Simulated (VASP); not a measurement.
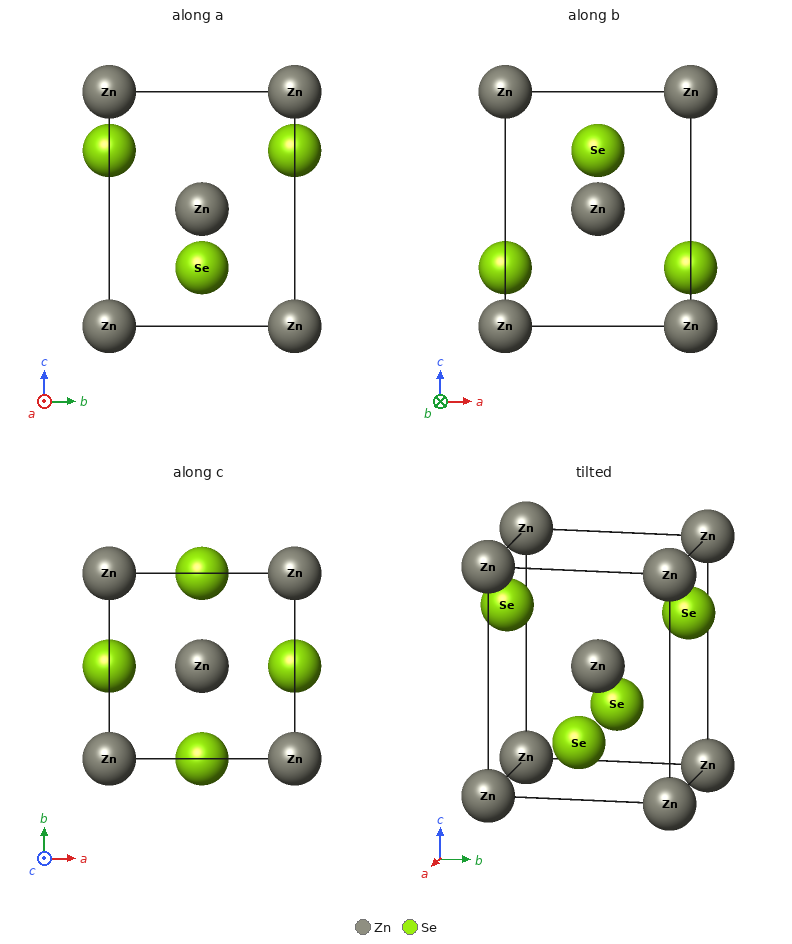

The figure gives a spheres-only picture of the atoms, viewed along the a axis, along the b axis, along the c axis and slightly off an axis. One conventional unit cell is framed, with atoms on its boundary repeated.

Lattice parameters: a = 4.2059 Å, b = 4.2059 Å, c = 5.3181 Å, α = 90.000°, β = 90.000°, γ = 90.000°.

> Set out the cell and atoms as a CIF in P1 with every atom of the cell.

```cif
data_structure
_symmetry_space_group_name_H-M 'P 1'
_symmetry_Int_Tables_number 1
_cell_length_a 4.2059
_cell_length_b 4.2059
_cell_length_c 5.3181
_cell_angle_alpha 90.000
_cell_angle_beta 90.000
_cell_angle_gamma 90.000
_cell_volume 94.08
loop_
_atom_site_label
_atom_site_type_symbol
_atom_site_fract_x
_atom_site_fract_y
_atom_site_fract_z
_atom_site_occupancy
Zn1 Zn 0.0000 0.0000 0.0000 1
Se1 Se 0.0000 0.5000 0.2500 1
Zn2 Zn 0.5000 0.5000 0.5000 1
Se2 Se 0.5000 0.0000 0.7500 1
```

Source of the structure: a structure type filled with these elements by a generator (whether the compound takes this form wasn't checked). The cell was then strained or its atoms displaced on purpose. A calculation with VASP used it as input.

Cost: the r2SCAN single point behind this (2 atoms in its input) needed 2.9 min on one MPI rank of Intel Xeon Platinum 8488C. Command: `mpirun -np 1 vasp_std`. The host was shared with other jobs, which can slow a run.
